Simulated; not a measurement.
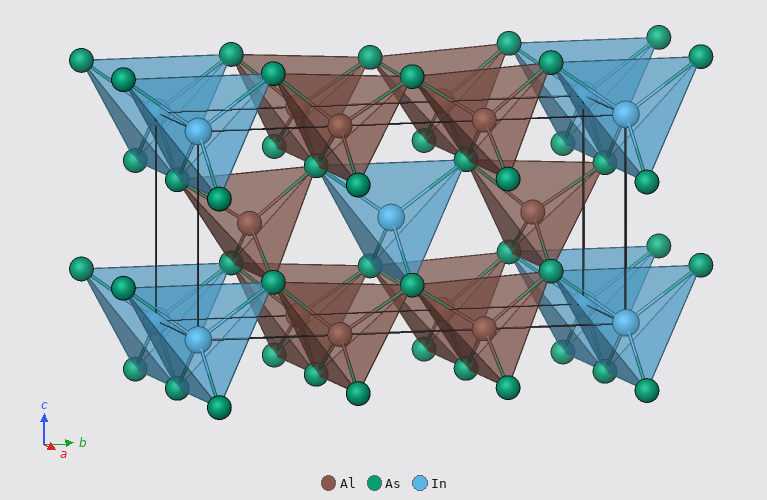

Polyhedral representation of a periodic structure, projected slightly off an axis. The conventional unit cell is drawn as a box. Some atoms of the next cells are drawn as well.

Al2InAs3, space group Imm2 (No. 44), a = 4.107 Å, b = 12.327 Å, c = 5.820 Å, α = 90.00°, β = 90.00°, γ = 90.00°. Starting structure: a structure type filled with these elements by a generator (whether the compound takes this form wasn't checked). Earlier steps of the study, as a rule a relaxation of our own, may have changed the cell and positions, so they can lie some per cent off the listed ones. It was run through an electronic-structure code as a DFT input.

This one geometry was computed with an electronic-structure code (DFT, plane waves, PAW) at five levels of theory: PBE, PBE0, HSE06, PBE with spin-orbit coupling and r2SCAN. It was relaxed beforehand with r2SCAN.

Which level gives the highest pressure at this volume, and what does that say about its equilibrium volume?

Highest: PBE (1.9 GPa) and PBE with spin-orbit coupling (1.9 GPa), which points to the largest equilibrium volume. Lowest, with the smallest volume: PBE0 (0.0 GPa), HSE06 (0.1 GPa) and r2SCAN (0.0 GPa). Levels within 0.5 GPa of each other can't be told apart.

How does the band gap change with the level of theory?

PBE with spin-orbit coupling: a gap of 1.00 eV, direct; PBE: a gap of 1.08 eV, direct; r2SCAN: a gap of 1.62 eV, direct; HSE06: a gap of 1.90 eV, direct; PBE0: a gap of 2.52 eV, direct.

Collect the results in a table.

| level | cutoff (eV) | k-mesh of the run's cell | gap (eV) | pressure (GPa) |
| --- | --- | --- | --- | --- |
| PBE | 420 | 8×8×8 | 1.08 | 1.9 |
| PBE0 | 420 | 4×4×4 | 2.52 | 0.0 |
| HSE06 | 420 | 4×4×4 | 1.90 | 0.1 |
| PBE with spin-orbit coupling | 420 | 8×8×8 | 1.00 | 1.9 |
| r2SCAN | 500 | 8×8×8 | 1.62 | 0.0 |

Gaps are taken on the k-mesh, the band path or extra points of each run.

Cost: 5 timed runs behind this (inputs of 6 atoms) needed 22 s to 2.7 min of wall time each (median 93 s), on 4 threads of Arm Neoverse V2. For example: PBE band structure, 22 s; r2SCAN single point, 35 s; HSE06 single point, 2.5 min; PBE0 single point, 2.7 min. Launch command: `dft run input.yaml --threads 4 --pin off --max-ram 6451MiB --backend cpu --events-out ev --progress --plain --runs-dir out`. This isn't a like-for-like benchmark. The hosts were shared with other jobs. The program was a development build.
